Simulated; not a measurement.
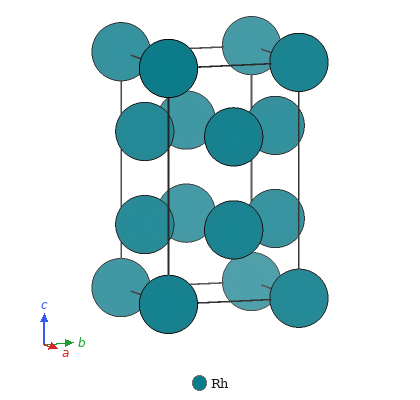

Rh, space group P4/mmm (No. 123), a = 3.635 Å, b = 3.635 Å, c = 6.229 Å, α = 90.00°, β = 90.00°, γ = 90.00°. Origin: the geometry relaxed with DFT PBE, scalar-relativistic, plane waves, PAW; the starting structure was generated, so it need not be a known form of this composition. Forms under 0.4 % of the area are left out.

### What shape follows from the Bravais–Friedel–Donnay–Harker rule?

The forms computed, by share of the surface:

```tsv
form	faces	d (Å)	share of area (%)
{100}	4	3.635	53.9
{001}	2	6.229	46.1
```

Widths along a, b and c stand as 1.00 : 1.00 : 0.58.

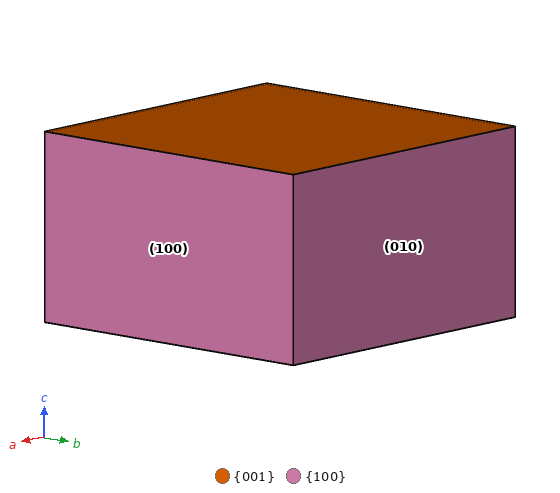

The computed shape, faces indexed. The rule is geometric and ignores bonding and growth conditions.

Timing: the PBE cell relaxation behind this (5 atoms in its input) took 40 s (wall time) on one thread (processor not recorded). The program was a development build.
